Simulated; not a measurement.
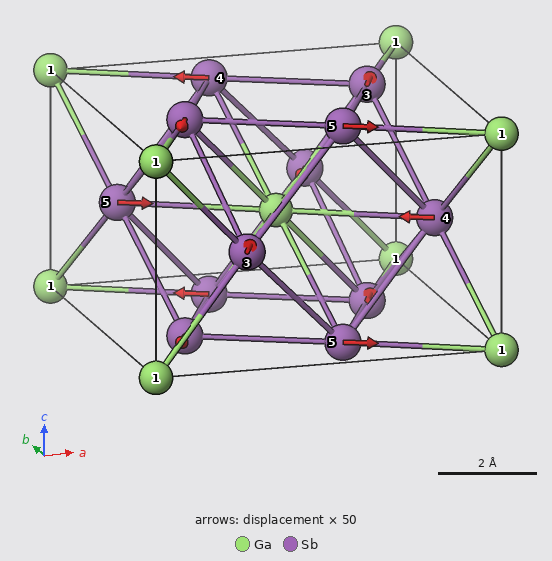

A relaxation of solid GaSb4 (a generated structure, set up in I4/m). The starting structure is drawn; red arrows show the displacements (the part carried along by the change of the cell is left out), magnified 50 times.

Style: ball-and-stick. Shown: the conventional cell (2 times the calculation's cell), slightly off an axis. Lengths and directions refer to the drawn axes.

These are results of DFT PBE, scalar-relativistic, plane waves, PAW, not measurements. Set-up: plane-wave cutoff 420 eV; k-point mesh 10 × 10 × 10; occupations gaussian; smearing width 0.1 eV; no spin polarisation; cell and atoms relaxed; force threshold 0.01 eV/Å; at most 80 steps.

### Atoms of which element are displaced furthest, and by how much?

Antimony: up to 0.015 Å, against 0.000 Å for gallium.

### What happened in the run?

The largest moves relative to the cell, 0.015 Å, are those of Sb atoms. Ga stays in place. Cell: a = b 7.383 → 8.268 Å (+12.0 %), c 4.584 → 3.816 Å (−16.7 %). Volume +4.4 %. Among the contacts that change: Sb–Sb 3.387 → 3.794 Å, Sb–Sb 3.266 → 3.672 Å, Ga–Sb 3.295 → 3.675 Å, Sb–Sb 3.222 → 3.156 Å. Bond angles that change, for instance: Sb–Sb–Sb 87.5° → 70.8°, Sb–Sb–Sb 90.9° → 107.4°, Sb–Sb–Sb 90.7° → 74.4°. The space group stays I4/m (No. 87). After 16 accepted moves (21 points after the start) the energy has fallen by 59.6 meV per atom. Largest force component: 0.15 eV/Å at the start, 0.00095 eV/Å at the end. The pressure goes from 3.40 to −0.02 GPa. The line search rejected the trial steps at points 8, 11, 14 of the run, counted from 0. The SCF was repeated twice at an unchanged geometry on a basis and grid sized afresh for the cell, which shifted the energy by 2.2 meV per atom at most.

Time and hardware: the PBE cell relaxation behind this (5 atoms in its input) took 37 min of wall time on one thread of Intel Xeon at 2.5 GHz (Skylake/Cascade Lake), with a peak memory of 0.86 GiB. The command was `dft run input.yaml --threads 1 --pin off --max-ram 2560MiB --backend cpu --events-out ev --progress --plain --runs-dir out`. The host was shared, and the program was a development build.
